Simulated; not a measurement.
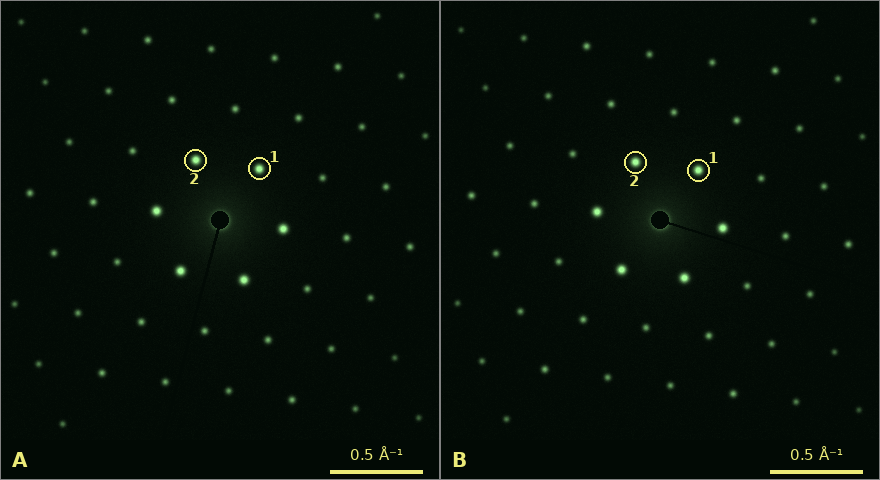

Kinematic electron diffraction patterns (300 kV, B = 0.5 Å², same scale) along [111] of the run's own cell, for the start and the end of one relaxation of ThB6 with DFT, PAW plane waves, r2scan. k mesh 5×5×5. The start is a generated model structure, and the relaxation ends in the nearest stationary point of its symmetry, not necessarily the ground state. Spot 1 is -1 0 1 and spot 2 is 0 -1 1 in both.

Start structure:

```yaml
crystal:
  lattice:
    - [4.03299, -0.01910, 0.00152]
    - [-0.01910, 4.03338, 0.01461]
    - [0.00152, 0.01461, 4.02186]
  atoms:
    - { symbol: B, position: [0.22011, 0.49882, 0.47345] }
    - { symbol: B, position: [0.48756, 0.21873, 0.46168] }
    - { symbol: B, position: [0.80492, 0.48966, 0.46780] }
    - { symbol: B, position: [0.48858, 0.84999, 0.52470] }
    - { symbol: B, position: [0.50335, 0.52072, 0.20051] }
    - { symbol: B, position: [0.51948, 0.51659, 0.82947] }
    - { symbol: Th, position: [0.02013, 0.00251, 0.00206] }
```

Q: Which pattern belongs to the start structure, and which to the relaxed one?

A: A is the start: its cell gives d(1) = 2.847 Å, d(2) = 2.838 Å and an angle of 59.5°. B is the relaxed structure, with d(1) = 2.916 Å (+2.5 %), d(2) = 2.916 Å (+2.8 %) and 60.5°.

Q: Summarise the relaxation behind the change.

A: The volume changed by +6.0 % to 9.91 Å³ an atom; with the mean shift removed, the atoms moved by up to 0.19 Å relative to the cell (B most); the space group went from P1 (No. 1) to R-3m (No. 166); the free energy fell by 250 meV an atom. Relaxed cell: a = 4.109 Å, b = 4.109 Å, c = 4.109 Å, α = 90.43°, β = 90.44°, γ = 89.56°.

The run behind this (7 atoms in its input) needed 2.4 min (wall time) on 2 threads of Arm Neoverse V2, with a peak memory of 0.51 GiB. Command: `dft run input.yaml --threads 2 --pin off --max-ram 2560MiB --backend cpu --events-out ev --progress --plain --runs-dir out`. The host was shared with other jobs. The program was a development build.
